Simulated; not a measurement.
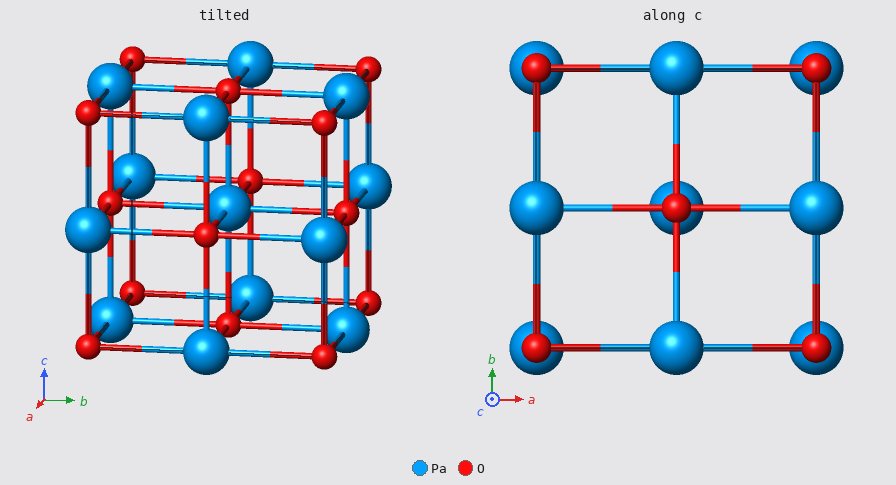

An orthographic ball-and-stick view of the structure, slightly off an axis and along the c axis. The edges of the conventional unit cell are marked.

Give a description of the structure.

- The material is PaO.
- It is face-centred cubic, space group Fm-3m (No. 225).
- Among the common structure types it is rock salt (NaCl type).
- In the cell are 4 Pa, 4 O, which makes 4 formula units.
- Each Pa has six O in an octahedral arrangement. Around each O lie six Pa in an octahedral arrangement.
- The bonds build a three-dimensional framework.

It derives from a structure type known for this compound. The cell was then strained or its atoms displaced on purpose. It went into a calculation with the program.

At this level of theory the cell isn't at rest (compressed, at 10 GPa), so its distances can differ from those at equilibrium, the more so the softer the solid.

Cost: a run of the PBE+U single point behind this (2 atoms in its input) took 8.8 s on 2 threads (processor not recorded). The program was a development build.
